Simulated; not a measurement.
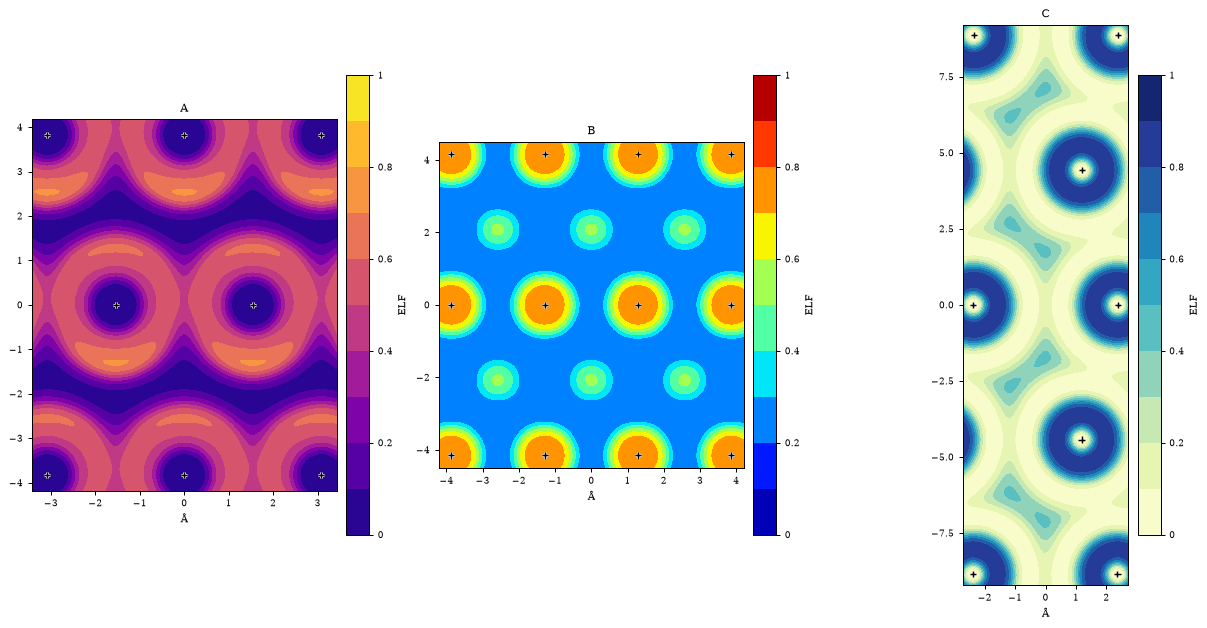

The ELF of 3 systems, each on a plane through atoms (crosses mark nuclei in the plane).

Computed with an electronic-structure code, DFT, PBEsol, plane waves (420 eV) with PAW, scalar-relativistic.

System 1: Rh, the (100) plane of the conventional cell. Space group P6₃/mmc; set up as Rh, hcp; a generated structure, not necessarily the stable one; changed on purpose from its base cell (volume × 0.88); computed pressure about 51 GPa in this cell; computed without spin polarisation.

System 2: Te, the (001) plane of the standardised cell. Space group C2/c; set up as Te, beta-Sn type; a generated structure, not necessarily the stable one; a base cell at its own volume.

```cif
data_structure
_symmetry_space_group_name_H-M 'P 1'
_symmetry_Int_Tables_number 1
_cell_length_a 3.0850
_cell_length_b 7.6565
_cell_length_c 5.0023
_cell_angle_alpha 90.000
_cell_angle_beta 90.088
_cell_angle_gamma 90.000
_cell_volume 118.16
loop_
_atom_site_label
_atom_site_type_symbol
_atom_site_fract_x
_atom_site_fract_y
_atom_site_fract_z
_atom_site_occupancy
Te1 Te 0.50000 0.88916 0.75000 1
Te2 Te 0.00000 0.38916 0.75000 1
Te3 Te 0.50000 0.11084 0.25000 1
Te4 Te 0.00000 0.61084 0.25000 1
```

System 3: Rb, the (011̄) plane of the standardised cell. Space group C2/c; set up as Rb, beta-Sn type; a generated structure, not necessarily the stable one; changed on purpose from its base cell (volume × 1.04).

```cif
data_structure
_symmetry_space_group_name_H-M 'P 1'
_symmetry_Int_Tables_number 1
_cell_length_a 4.7488
_cell_length_b 12.4297
_cell_length_c 12.6273
_cell_angle_alpha 90.000
_cell_angle_beta 89.910
_cell_angle_gamma 90.000
_cell_volume 745.34
loop_
_atom_site_label
_atom_site_type_symbol
_atom_site_fract_x
_atom_site_fract_y
_atom_site_fract_z
_atom_site_occupancy
Rb1 Rb 0.25000 0.25000 0.75000 1
Rb2 Rb 0.75000 0.75000 0.75000 1
Rb3 Rb 0.25000 0.75000 0.25000 1
Rb4 Rb 0.75000 0.25000 0.25000 1
Rb5 Rb 0.00000 0.00012 0.50000 1
Rb6 Rb 0.50000 0.50012 0.50000 1
Rb7 Rb 0.00000 0.50012 0.00000 1
Rb8 Rb 0.50000 0.00012 0.00000 1
```

Which map belongs to which system?

Answer. Panel A is system 2, Te: the plane holds Te. Te–Te (3.09 Å): the ELF peaks at about 0.55 in the valence shell of Te, 1.2 Å from its nucleus, and is about 0.50 at the midpoint. Panel B is system 1, Rh: the plane holds Rh. Rh–Rh (2.58 Å): the ELF is about 0.25 at the midpoint; no shared electron pair shows on this line. Panel C is system 3, Rb: the plane holds Rb. Rb–Rb (4.59 Å): the ELF is about 0.10 at the midpoint; no shared electron pair shows on this line.

Run times: 3 timed runs behind this (PBEsol equation of state; inputs of 2 atoms) needed 2.3 to 16 s of wall time each, on 2 threads of Arm Neoverse V1. The hosts were shared with other jobs. The program was a development build.
